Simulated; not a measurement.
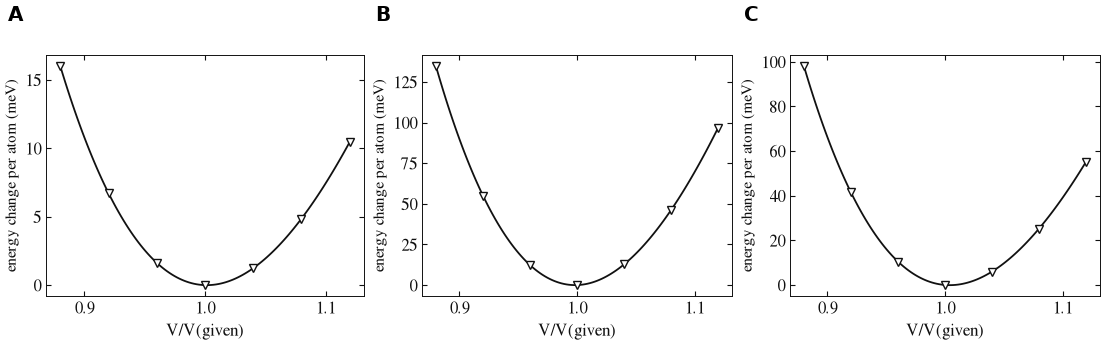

Each panel shows the energy change per atom against V/V(given) for one of these solids: Na, P6_3/mmc (No. 194), 36.4 Å³/atom; Se, Im-3m (No. 229), 19.2 Å³/atom; V, P6_3/mmc (No. 194), 13.3 Å³/atom.

How it was computed, with an electronic-structure code: plane-wave DFT, scalar-relativistic PAW made under PBE with cores redone for the functional, no dispersion; the given relaxed cell is scaled uniformly, energy at zero smearing counts from the unscaled cell, pressure at the given Fermi-Dirac smearing is positive in compression. Level: PBEsol, no spin polarisation.

Match the panels to the solids.

A is Na (energy change per atom from 0.00 meV to 15.99 meV, V0 36.41 Å³/atom, B0 7.83 GPa); B is V (energy change per atom from 0 meV to 135 meV, V0 13.32 Å³/atom, B0 188 GPa); C is Se (energy change per atom from 0.00 meV to 98.00 meV, V0 19.32 Å³/atom, B0 83.9 GPa).

Time and hardware: 21 timed runs behind this (PBEsol equation of state) took 0.68 to 7.7 s of wall time each (median 2.1 s), on 2 threads (processor not recorded). The program was a development build.
